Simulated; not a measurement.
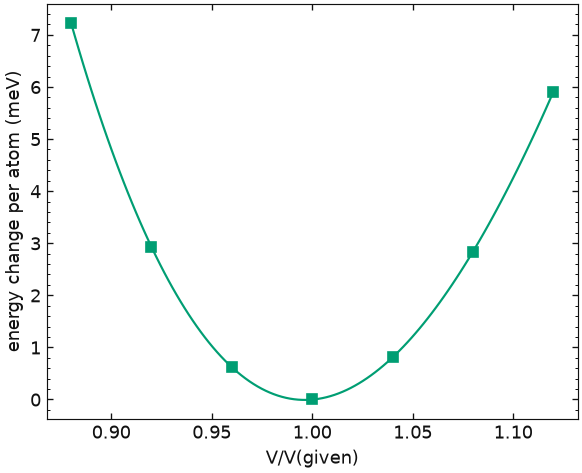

The figure shows the energy change per atom against V/V(given) for K, space group Fd-3m (No. 227).

Structure:
```
CELL_PARAMETERS angstrom
0.00000 4.58340 4.58340
4.58340 0.00000 4.58340
4.58340 4.58340 0.00000
ATOMIC_POSITIONS crystal
K 0.12500 0.12500 0.12500
K 0.87500 0.87500 0.87500
```

Computed with an electronic-structure code: plane-wave DFT, scalar-relativistic PAW made under PBE with cores redone for the functional, no dispersion; the given relaxed cell is scaled uniformly, energy at zero smearing counts from the unscaled cell, pressure at the given Fermi-Dirac smearing is positive in compression. Level: LDA, no spin polarisation.

| setting | value |
| --- | --- |
| wave cutoff | 420 eV |
| smearing width | 0.1 eV |
| k mesh | 7×7×7 |

V(given) is 96.29 Å³/atom.

This calculation gives: equilibrium volume 95.93 Å³/atom and bulk modulus 1.51 GPa.

Now the level changes from LDA to BLYP, each curve being scaled from that level's own relaxed cell. The second calculation uses k mesh 6×6×6. How do these quantities change?

The equilibrium volume rises from 95.93 to 133.89 Å³/atom (+40 %) and the bulk modulus falls from 1.51 to 0.94 GPa (−38 %). As usual, the local density approximation binds more tightly than this gradient-corrected functional.

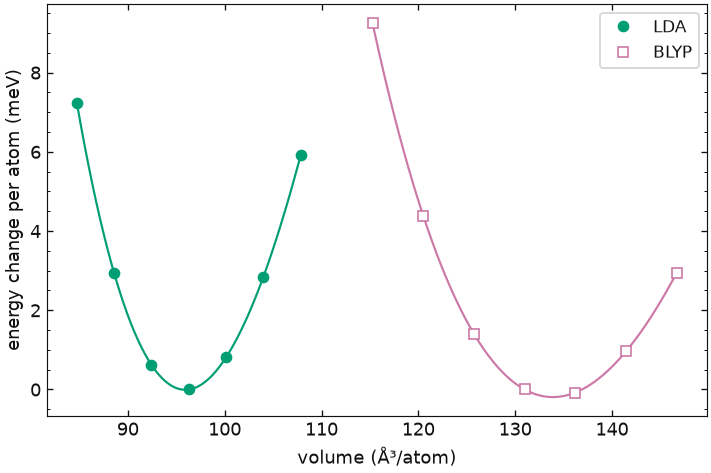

The two results together.

V0 and the bulk modulus come from third-order Birch–Murnaghan fits.

Cost: 14 timed runs behind this (inputs of 2 atoms) took 1.3 to 2.9 s of wall time each (median 1.7 s), on 2 threads (processor not recorded). The program was a development build.
